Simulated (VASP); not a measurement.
**Potential calculation, with input and output: CaS**

- system: CaS (Fm-3m, 2 atoms in the cell)
- method: Kohn-Sham DFT of a periodic cell, PBEsol, VASP PAW PBE potentials, recommended, no spin polarisation (VASP 6.6.1)

The structure was built on a prototype by a generator; it need not be a known phase.

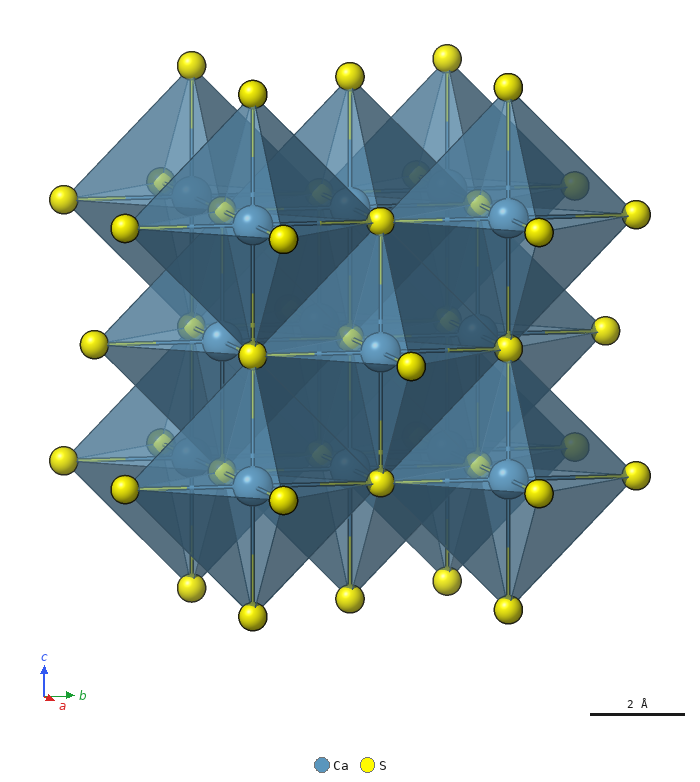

Fig. 1: The input geometry (polyhedral view of the cell 4 times as large as that of the calculation, set on its symmetry axes, seen slightly off an axis; polyhedra are completed across the faces of the cell).

INCAR
```
PREC     = Accurate       # precision mode
ENCUT    = 520            # plane-wave cutoff, eV
EDIFF    = 1E-7           # SCF threshold, eV
ISMEAR   = 0              # smearing method
SIGMA    = 0.02           # smearing width, eV
LREAL    = False          # projectors in reciprocal space
LASPH    = True           # aspherical terms in the spheres
NELM     = 100            # most SCF steps
ALGO     = Fast           # electronic algorithm
ISIF     = 2              # what is computed and relaxed
LWAVE    = False          # write WAVECAR
LCHARG   = True           # write CHGCAR
GGA      = PS             # functional
LVHAR    = True
```

KPOINTS
```
Automatic mesh
0
Gamma
  8 8 8
```

POSCAR
```
CaS                                     
1.0
    0.0000000000      2.8201875388      2.8201875388
    2.8201875388      0.0000000000      2.8201875388
    2.8201875388      2.8201875388     -0.0000000000
  Ca              S             
     1     1
Direct
     0.0000000000000000    0.0000000000000000    0.0000000000000000
     0.5000000000000000    0.5000000000000000    0.5000000000000000
```

Hardware: 1 thread of Intel Xeon (Sapphire Rapids), 128 GiB of memory available, shared host.

Command:
```bash
cat potpaw_PBE.64/Ca_sv/POTCAR potpaw_PBE.64/S/POTCAR > POTCAR
mpirun -np 1 vasp_std > vasp.out
```

OSZICAR
```
N       E                     dE             d eps       ncg     rms          rms(c)
DAV:   1     0.110194878175E+03    0.11019E+03   -0.80414E+03   696   0.127E+03
DAV:   2    -0.510092346856E+01   -0.11530E+03   -0.11000E+03   788   0.290E+02
DAV:   3    -0.108277584500E+02   -0.57268E+01   -0.56743E+01   892   0.613E+01
DAV:   4    -0.111395966283E+02   -0.31184E+00   -0.31150E+00  1216   0.128E+01
DAV:   5    -0.111434671694E+02   -0.38705E-02   -0.38702E-02   876   0.132E+00    0.489E+00
RMM:   6    -0.109235698161E+02    0.21990E+00   -0.43151E-01   854   0.344E+00    0.315E+00
RMM:   7    -0.109159249604E+02    0.76449E-02   -0.32806E-01   920   0.343E+00    0.147E+00
RMM:   8    -0.109189632185E+02   -0.30383E-02   -0.91392E-02   887   0.214E+00    0.565E-01
RMM:   9    -0.109148381786E+02    0.41250E-02   -0.31568E-02   961   0.101E+00    0.153E-01
RMM:  10    -0.109160834063E+02   -0.12452E-02   -0.12056E-02  1101   0.523E-01    0.154E-01
RMM:  11    -0.109166582847E+02   -0.57488E-03   -0.41014E-03  1118   0.260E-01    0.203E-01
RMM:  12    -0.109169622415E+02   -0.30396E-03   -0.15566E-03  1119   0.167E-01    0.266E-01
RMM:  13    -0.109231557138E+02   -0.61935E-02   -0.45236E-02  1301   0.123E+00    0.807E-01
RMM:  14    -0.109204972447E+02    0.26585E-02   -0.22656E-03  1042   0.306E-01    0.694E-01
RMM:  15    -0.109171561532E+02    0.33411E-02   -0.59207E-03  1134   0.449E-01    0.298E-01
RMM:  16    -0.109164820940E+02    0.67406E-03   -0.28546E-03  1136   0.344E-01    0.472E-02
RMM:  17    -0.109165046543E+02   -0.22560E-04   -0.44905E-04  1093   0.135E-01    0.245E-02
RMM:  18    -0.109165172649E+02   -0.12611E-04   -0.93590E-05  1116   0.588E-02    0.286E-02
RMM:  19    -0.109165227612E+02   -0.54963E-05   -0.26744E-05  1136   0.263E-02    0.337E-02
RMM:  20    -0.109165207864E+02    0.19748E-05   -0.77390E-06  1061   0.149E-02    0.255E-02
RMM:  21    -0.109165183035E+02    0.24829E-05   -0.31381E-05  1108   0.448E-02    0.256E-02
RMM:  22    -0.109165211074E+02   -0.28039E-05   -0.46927E-06  1053   0.203E-02    0.343E-02
RMM:  23    -0.109165223650E+02   -0.12576E-05   -0.32831E-06  1000   0.127E-02    0.358E-02
RMM:  24    -0.109165164276E+02    0.59374E-05   -0.21707E-06   894   0.202E-02    0.153E-02
RMM:  25    -0.109165147452E+02    0.16824E-05   -0.19548E-06   983   0.152E-02    0.651E-03
RMM:  26    -0.109165143370E+02    0.40814E-06   -0.13001E-06  1011   0.955E-03    0.208E-03
RMM:  27    -0.109165141718E+02    0.16524E-06   -0.55897E-07   820   0.601E-03    0.902E-04
RMM:  28    -0.109165142304E+02   -0.58672E-07   -0.91090E-08   635   0.281E-03
   1 F= -.10916514E+02 E0= -.10916514E+02  d E =-.323250E-32
```

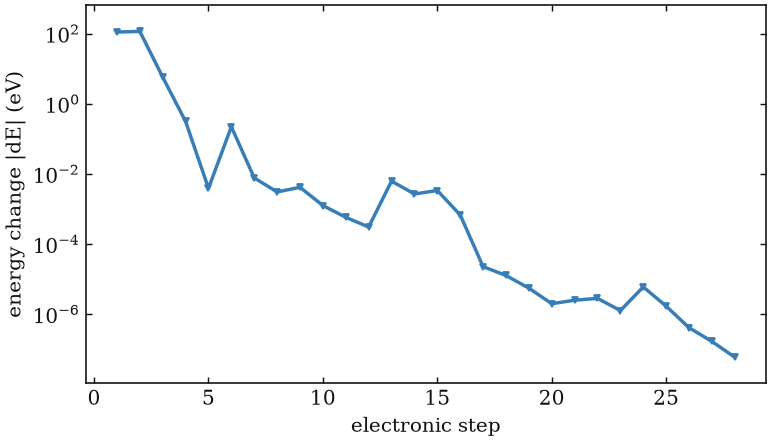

Fig. 2: Convergence of the self-consistent field: energy change |dE| against the electronic step. It takes 28 electronic steps. The density is held fixed in the first few steps, and dE rises again when its update begins.

Parts of OUTCAR
```
PREC = Accurate
   ENCUT = 520
   EDIFF = 1E-7
   ISMEAR = 0
   LREAL = False
   LASPH = True
   NELM = 100
   ISIF = 2
   GGA = PS

 ion  position               nearest neighbor table
   1  0.000  0.000  0.000-   2 2.82   2 2.82   2 2.82   2 2.82   2 2.82   2 2.82
   2  0.500  0.500  0.500-   1 2.82   1 2.82   1 2.82   1 2.82   1 2.82   1 2.82

  LATTYP: Found a face centered cubic cell.
 ALAT       =     5.6403750776

  Lattice vectors:

 A1 = (   0.0000000000,   2.8201875388,   2.8201875388)
 A2 = (   2.8201875388,   0.0000000000,   2.8201875388)
 A3 = (   2.8201875388,   2.8201875388,   0.0000000000)

Analysis of symmetry for initial positions (statically):
=====================================================================
 Subroutine PRICEL returns:
 Original cell was already a primitive cell.

 Routine SETGRP: Setting up the symmetry group for a
 face centered cubic supercell.

 Subroutine GETGRP returns: Found 48 space group operations
 (whereof 48 operations were pure point group operations)
 out of a pool of 48 trial point group operations.

The static configuration has the point symmetry O_h .

Analysis of symmetry for dynamics (positions and initial velocities):
=====================================================================
 Subroutine PRICEL returns:
 Original cell was already a primitive cell.

 Routine SETGRP: Setting up the symmetry group for a
 face centered cubic supercell.

 Subroutine GETGRP returns: Found 48 space group operations
 (whereof 48 operations were pure point group operations)
 out of a pool of 48 trial point group operations.

The dynamic configuration has the point symmetry O_h .

 Subroutine INISYM returns: Found 48 space group operations
 (whereof 48 operations are pure point group operations),
 and found     1 'primitive' translations

----------------------------------------------------------------------------------------

                                     Primitive cell

  volume of cell :      44.8605

  direct lattice vectors                    reciprocal lattice vectors
     0.000000000  2.820187539  2.820187539    -0.177293174  0.177293174  0.177293174
     2.820187539  0.000000000  2.820187539     0.177293174 -0.177293174  0.177293174
     2.820187539  2.820187539  0.000000000     0.177293174  0.177293174 -0.177293174

  length of vectors
     3.988347466  3.988347466  3.988347466     0.307080785  0.307080785  0.307080785

  position of ions in fractional coordinates (direct lattice)
     0.000000000  0.000000000  0.000000000
     0.500000000  0.500000000  0.500000000

  ion indices of the primitive-cell ions
   primitive index   ion index
                 1           1
                 2           2

----------------------------------------------------------------------------------------

 KPOINTS: Automatic mesh

Automatic generation of k-mesh.
 Grid dimensions read from file:
 generate k-points for:    8    8    8

 Generating k-lattice:

  Cartesian coordinates                     Fractional coordinates (reciprocal lattice)
    -0.022161647  0.022161647  0.022161647     0.125000000  0.000000000  0.000000000
     0.022161647 -0.022161647  0.022161647     0.000000000  0.125000000  0.000000000
     0.022161647  0.022161647 -0.022161647     0.000000000  0.000000000  0.125000000

  Length of vectors
     0.038385098  0.038385098  0.038385098

  Shift w.r.t. Gamma in fractional coordinates (k-lattice)
     0.000000000  0.000000000  0.000000000

 Subroutine IBZKPT returns following result:
 ===========================================

 Found     29 irreducible k-points:

 Following reciprocal coordinates:
            Coordinates               Weight
  0.000000  0.000000  0.000000      1.000000
  0.125000  0.000000  0.000000      8.000000
  0.250000  0.000000  0.000000      8.000000
  0.375000  0.000000  0.000000      8.000000
  0.500000  0.000000  0.000000      4.000000
  0.125000  0.125000  0.000000      6.000000
  0.250000  0.125000  0.000000     24.000000
  0.375000  0.125000  0.000000     24.000000
  0.500000  0.125000  0.000000     24.000000
 -0.375000  0.125000  0.000000     24.000000
 -0.250000  0.125000  0.000000     24.000000
 -0.125000  0.125000  0.000000     12.000000
  0.250000  0.250000  0.000000      6.000000
  0.375000  0.250000  0.000000     24.000000
  0.500000  0.250000  0.000000     24.000000
 -0.375000  0.250000  0.000000     24.000000
 -0.250000  0.250000  0.000000     12.000000
  0.375000  0.375000  0.000000      6.000000
  0.500000  0.375000  0.000000     24.000000
 -0.375000  0.375000  0.000000     12.000000
  0.500000  0.500000  0.000000      3.000000
  0.375000  0.250000  0.125000     24.000000
  0.500000  0.250000  0.125000     48.000000
 -0.375000  0.250000  0.125000     24.000000
 [... further k-points ...]
   k-points           NKPTS =     29   k-points in BZ     NKDIM =     29   number of bands    NBANDS=     12
   number of dos      NEDOS =    301   number of ions     NIONS =      2
   total plane-waves  NPLWV =  27000
   dimension x,y,z NGX =    30 NGY =   30 NGZ =   30
   dimension x,y,z NGXF=    60 NGYF=   60 NGZF=   60
   ions per type =               1   1
   NGX,Y,Z   is equivalent  to a cutoff of  12.50, 12.50, 12.50 a.u.
   NGXF,Y,Z  is equivalent  to a cutoff of  25.01, 25.01, 25.01 a.u.
 SYSTEM =  unknown system
   PREC   = accura    normal or accurate (medium, high low for compatibility)
   ISTART =      0    job   : 0-new  1-cont  2-samecut
   ICHARG =      2    charge: 1-file 2-atom 10-const
   ISPIN  =      1    spin polarized calculation?
   LNONCOLLINEAR =      F non collinear calculations
   LSORBIT =      F    spin-orbit coupling
   LASPH  =      T    aspherical Exc in radial PAW
   ENCUT  =  520.0 eV  38.22 Ry    6.18 a.u.   7.42  7.42  7.42*2*pi/ulx,y,z
   NELM   =    100;   NELMIN=  2; NELMDL= -5     # of ELM steps
   EDIFF  = 0.1E-06   stopping-criterion for ELM
   LREAL  =      F    real-space projection
   EDIFFG = 0.1E-05   stopping-criterion for IOM
   NSW    =      0    number of steps for IOM
   IBRION =     -1    ionic relax: 0-MD 1-quasi-New 2-CG
   NFREE  =      0    steps in history (QN), initial steepest desc. (CG)
   ISIF   =      2    stress and relaxation
   ISYM   =      2    0-nonsym 1-usesym 2-fastsym
   POTIM  = 0.5000    time-step for ionic-motion
   TEBEG  =    0.0;   TEEND  =   0.0 temperature during run
   PSTRESS=    0.0 pullay stress
   NELECT =      16.0000    total number of electrons
   NUPDOWN=      -1.0000    fix difference up-down
   EMIN   =  10.00;   EMAX   =-10.00  energy-range for DOS
   EFERMI =   0.00;   METHOD = LEGACY
   ISMEAR =     0;   SIGMA  =   0.02  broadening in eV -4-tet -1-fermi 0-gaus
   EFERMI_NEDOS =   21; number of points for ismear=-14 and -15
   IALGO  =     68    algorithm
   IMIX   =      4    mixing-type and parameters
     AMIX     =   0.40;   BMIX     =  1.00
     AMIX_MAG =   1.60;   BMIX_MAG =  1.00
  volume/ion in A,a.u.               =      22.43       151.37
  Fermi-wavevector in a.u.,A,eV,Ry     =   1.160986  2.193945 18.339124  1.347888
  Thomas-Fermi vector in A             =   2.297562
   LORBIT       =      0    0 simple, 1 ext, 2 COOP (PROOUT), +10 PAW based schemes
   GGA     = PS    functional components
   LHFCALC =     F    Hartree Fock is set to
   AEXX    =    0.0000 exact exchange contribution
   IVDW    =     0    specifies the selected vdW correction
   LEPSILON=     F    determine dielectric tensor
   LRPA    =     F    only Hartree local field effects (RPA)
 non-spin polarized calculation
 RMM-DIIS sequential band-by-band and
 Gauss-broadening in eV      SIGMA  =   0.02
  energy-cutoff  :      520.00
  volume of cell :       44.86
 maximum number of plane-waves:      1243
 NGX is ok and might be reduce to    30
   NGX = 15   NGY = 15   NGZ = 15

 number of electron      16.0000000 magnetization

 Free energy of the ion-electron system (eV)
  ---------------------------------------------------
  ext. energy  EPLUGINS =         0.00000000
  ---------------------------------------------------
  free energy    TOTEN  =       -10.91651423 eV

  energy without entropy =      -10.91651423  energy(sigma->0) =      -10.91651423

 E-fermi :   3.0193     XC(G=0):  -9.6322     alpha+bet :-11.2313

 val. band max:        2.8578127728   @ k =   0.0000   0.0000   0.0000
 cond. band min:       5.0201766420   @ k =   0.5000   0.5000   0.0000
 fundamental gap:      2.1623638692
 Fermi energy:         3.0192907463

 k-point     1 :       0.0000    0.0000    0.0000
  band No.  band energies     occupation
      1     -36.0399      2.00000
      2     -17.1059      2.00000
      3     -17.1059      2.00000
      4     -17.1059      2.00000
      5      -8.5702      2.00000
      6       2.8578      2.00000
      7       2.8578      2.00000
      8       2.8578      2.00000
      9       6.9348      0.00000
     10       6.9348      0.00000
     11       6.9348      0.00000
     12       7.0079      0.00000

 k-point     2 :       0.1250    0.0000    0.0000
  band No.  band energies     occupation
      1     -36.0379      2.00000
      2     -17.1360      2.00000
      3     -17.1081      2.00000
      4     -17.1081      2.00000
      5      -8.4516      2.00000
      6       2.1567      2.00000
      7       2.6128      2.00000
      8       2.6128      2.00000
      9       6.9341      0.00000
     10       7.1768      0.00000
     11       7.1768      0.00000
     12       7.8025      0.00000

 k-point     3 :       0.2500    0.0000    0.0000
  band No.  band energies     occupation
      1     -36.0330      2.00000
      2     -17.2073      2.00000
      3     -17.1135      2.00000
      4     -17.1135      2.00000
      5      -8.1500      2.00000
      6       0.9318      2.00000
      7       2.1369      2.00000
      8       2.1369      2.00000
      9       7.0528      0.00000
     10       7.7892      0.00000
     11       7.7892      0.00000
     12       9.1477      0.00000

 k-point     4 :       0.3750    0.0000    0.0000
  band No.  band energies     occupation
      1     -36.0280      2.00000
      2     -17.2763      2.00000
      3     -17.1189      2.00000
      4     -17.1189      2.00000
      5      -7.8206      2.00000
      6      -0.0379      2.00000
      7       1.7575      2.00000
      8       1.7575      2.00000
      9       7.4859      0.00000
     10       8.6109      0.00000
     11       8.6109      0.00000
     12       9.4965      0.00000

 k-point     5 :       0.5000    0.0000    0.0000
  band No.  band energies     occupation
      1     -36.0260      2.00000
      2     -17.3044      2.00000
      3     -17.1211      2.00000
      4     -17.1211      2.00000
      5      -7.6733      2.00000
      6      -0.4058      2.00000
      7       1.6188      2.00000
      8       1.6188      2.00000
      9       7.9704      0.00000
     10       8.9692      0.00000
     11       9.1118      0.00000
     12       9.1118      0.00000

 [... the levels of 18 k-points are left out ...]

 k-point    24 :      -0.3750    0.2500    0.1250
  band No.  band energies     occupation
      1     -36.0238      2.00000
      2     -17.2674      2.00000
      3     -17.1641      2.00000
      4     -17.1365      2.00000
      5      -7.7194      2.00000
      6       0.0833      2.00000
      7       1.2705      2.00000
      8       1.6161      2.00000
      9       7.7877      0.00000
     10       8.1370      0.00000
     11       9.3724      0.00000
     12       9.7059      0.00000

 [... further k-points ...]

------------------------ aborting loop because EDIFF is reached ----------------------------------------

  FORCE on cell =-STRESS in cart. coord.  units (eV):
  Direction    XX          YY          ZZ          XY          YZ          ZX
  --------------------------------------------------------------------------------------
  -------------------------------------------------------------------------------------
  Total       -0.0116276     -0.0116276     -0.0116276     -0.0000000     -0.0000000      0.0000000
  in kB       -0.4152775     -0.4152775     -0.4152775     -0.0000000     -0.0000000      0.0000000
  external PRESSURE =      -0.4152775 kB  Pullay stress =       0.0000000 kB

 VOLUME and BASIS-vectors are now :
 -----------------------------------------------------------------------------
  energy-cutoff  :      520.00
  volume of cell :       44.86
      direct lattice vectors                 reciprocal lattice vectors
     0.000000000  2.820187539  2.820187539    -0.177293174  0.177293174  0.177293174
     2.820187539  0.000000000  2.820187539     0.177293174 -0.177293174  0.177293174
     2.820187539  2.820187539  0.000000000     0.177293174  0.177293174 -0.177293174

 POSITION                                       TOTAL-FORCE (eV/Angst)
 -----------------------------------------------------------------------------------
      0.00000      0.00000      0.00000        -0.000000     -0.000000     -0.000000
      2.82019      2.82019      2.82019         0.000000      0.000000      0.000000
 -----------------------------------------------------------------------------------
    total drift:                               -0.000000      0.000000      0.000000

  FREE ENERGIE OF THE ION-ELECTRON SYSTEM (eV)
  ---------------------------------------------------
  free  energy   TOTEN  =       -10.9165142304 eV

  energy  without entropy=      -10.9165142304  energy(sigma->0) =      -10.91651423
```

CONTCAR
```
CaS
   1.00000000000000
     0.0000000000000000    2.8201875387999999    2.8201875387999999
     2.8201875387999999    0.0000000000000000    2.8201875387999999
     2.8201875387999999    2.8201875387999999    0.0000000000000000
  Ca              S
     1     1
Direct
     0.0000000000000000    0.0000000000000000    0.0000000000000000
     0.5000000000000000    0.5000000000000000    0.5000000000000000

  0.00000000E+00  0.00000000E+00  0.00000000E+00
  0.00000000E+00  0.00000000E+00  0.00000000E+00
```

Summary

- outcome: converged
- space group (tolerance 0.01 Å): Fm-3m (225)
- electrons treated: 16
- free energy: −10.9165 eV
- Fermi energy of the self-consistent step: 3.019 eV
- gap on the k-point mesh: 2.16 eV
- pressure: −0.04 GPa
- largest force (length of the vector): under 0.001 eV/Å
- wall time: 31 s
- peak memory: 0.17 GiB
